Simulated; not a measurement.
A series of calculations on PbSe

Part 1: Relaxation

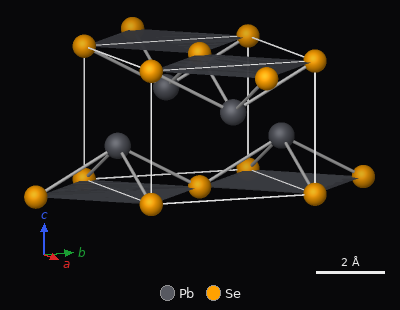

Solid PbSe (built on the PbO type), before the relaxation. A polyhedral model of the cell of the calculation, seen slightly off an axis.

Case: volume × 0.980.

The calculation used DFT PBEsol, scalar-relativistic, plane waves, PAW.

Input file:
```yaml
crystal:
  lattice:
    - [5.2090875002, 0.0, 0.0]
    - [0.0, 5.2090875002, 0.0]
    - [0.0, 0.0, 3.9680169434]
  atoms:
    - { symbol: Pb, position: [0.5, 0.0, 0.3465467582] }
    - { symbol: Pb, position: [0.0, 0.5, 0.6534532418] }
    - { symbol: Se, position: [0.0, 0.0, 0.0] }
    - { symbol: Se, position: [0.5, 0.5, 0.0] }
basis:
  ecutwfc: 420
  ecutrho_ratio: 4
kpoints:
  mp_grid: { grid: [6, 6, 8] }
hamiltonian:
  xc: pbesol
scf:
  occupations: { method: gaussian, width: 0.05 }
output:
  forces: true
  stress: true
  eigenvalues: true
relax:
  f_tol: 0.01
  max_steps: 40
  cell: { stress_tol: 0.1, fix: [volume] }
```

Question: What does the optimiser find from here?

Answer: The energy falls by 0.9 meV per atom in 2 accepted moves (3 points after the start). Largest force component: 0.088 eV/Å at the start, 0.00079 eV/Å at the end. The pressure goes from 1.12 to 0.60 GPa. The SCF was repeated once at an unchanged geometry on a basis and grid sized afresh for the cell, which shifted the energy by less than 0.05 meV per atom at most. The largest moves relative to the cell, 0.036 Å, are those of Pb1 and Pb2. Pb1 goes along +c. Se stays in place. The drawn cell changes at constant volume: a = b 5.209 → 5.226 Å (+0.3 %), c 3.968 → 3.942 Å (−0.7 %). Near-neighbour distances that change, for instance: Pb1–Se3 2.945 → 2.965 Å. The space group stays P4/nmm (No. 129). The run took roughly 80 core-seconds on a shared host.

The structure at the end:

```xyz
4
Lattice="5.2264 0.0000 0.0000 0.0000 5.2264 0.0000 0.0000 0.0000 3.9418" Properties=species:S:1:pos:R:3 pbc="T T T"
Pb    2.6132    0.0000    1.4017
Pb    0.0000    2.6132    2.5401
Se    0.0000    0.0000    3.9418
Se    2.6132    2.6132    3.9418
```

Part 2: Relaxation

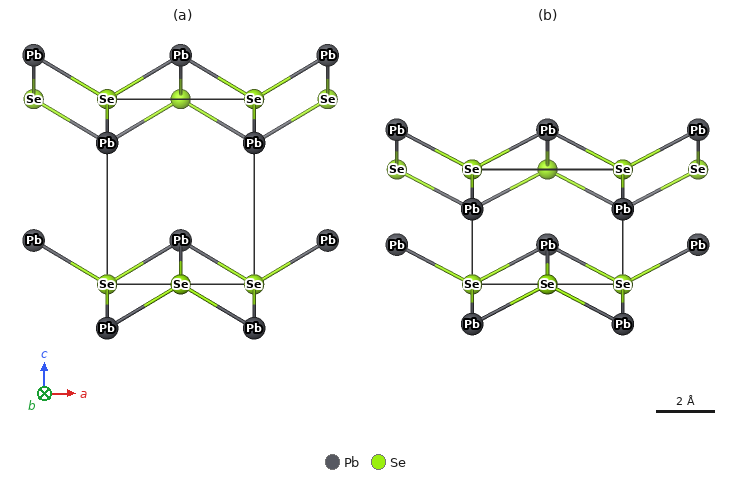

The structure of a crystal of PbSe (built on the PbO type) before (left) and after (right) a relaxation, at one scale.

The picture is a ball-and-stick view of the cell of the calculation, seen along the b axis.

The calculation used DFT PBEsol, scalar-relativistic, plane waves, PAW. (plane-wave cutoff 420 eV; k-point mesh 6 × 6 × 6; occupations gaussian; smearing width 0.05 eV; no spin polarisation; cell and atoms relaxed; force threshold 0.01 eV/Å; at most 60 steps)

> What changed between the two?

The largest moves relative to the cell, 0.44 Å, are those of Pb atoms. Se stays in place. The drawn cell changes as follows: a = b 5.118 → 5.246 Å (+2.5 %), c 6.449 → 4.000 Å (−38.0 %); the volume changes by −34.8 %. Among the contacts that change: Pb–Se 2.980 → 2.965 Å. Among the angles between lasting bonds that change: Se–Pb–Se 118.3° → 124.4°, Pb–Se–Pb 118.3° → 124.4°, Se–Pb–Se 74.8° → 77.4°. The space group stays P4/nmm (No. 129). Over 13 accepted moves (14 points after the start) the energy falls by 0.736 eV per cell of the calculation. Largest force component: 0.88 eV/Å at the start, 0.00081 eV/Å at the end. The pressure goes from −2.29 to −0.03 GPa. At 1 point the geometry stayed and the basis and grid were re-selected for the new cell (energy shift of 1.3 meV per cell of the calculation at most each time). The run took roughly 7 core-minutes on a shared host.

Part 3: A change

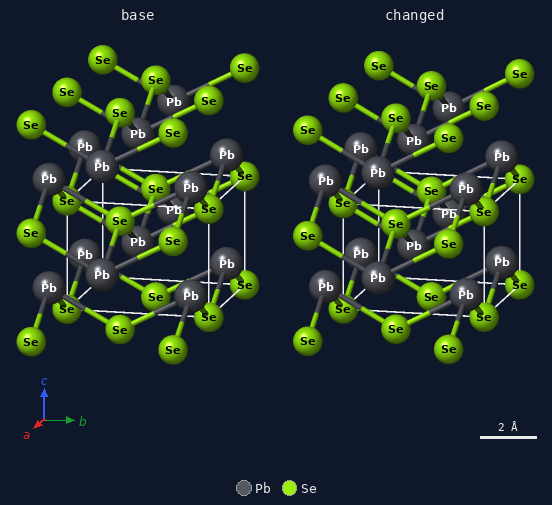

Left: solid PbSe (built on the PbO type). Right: the same structure after one change, at the same scale. A ball-and-stick model of the cell of the calculation, repeated 2 × 1 × 2 with one cell outlined, seen slightly off an axis.

The calculation used DFT PBEsol, scalar-relativistic, plane waves, PAW. Settings: plane-wave cutoff 420 eV; k-point mesh 6 × 6 × 8; occupations gaussian; smearing width 0.05 eV; no spin polarisation.

Question: What distinguishes the right structure from the left one?

Answer: The volume is changed by −4.0 %. The cell's shape and the atoms are relaxed at that volume.

Question: What does the change do?

Answer: The energy rises by 4.3 meV per atom. The pressure goes from 0.0 to 1.2 GPa. The volume changes by −4.0 %, with a = b 5.244 → 5.209 Å (−0.7 %), c 3.995 → 3.887 Å (−2.7 %). The largest moves relative to the cell, 0.071 Å, are those of Pb atoms. Se stays in place. The space group stays P4/nmm (No. 129).
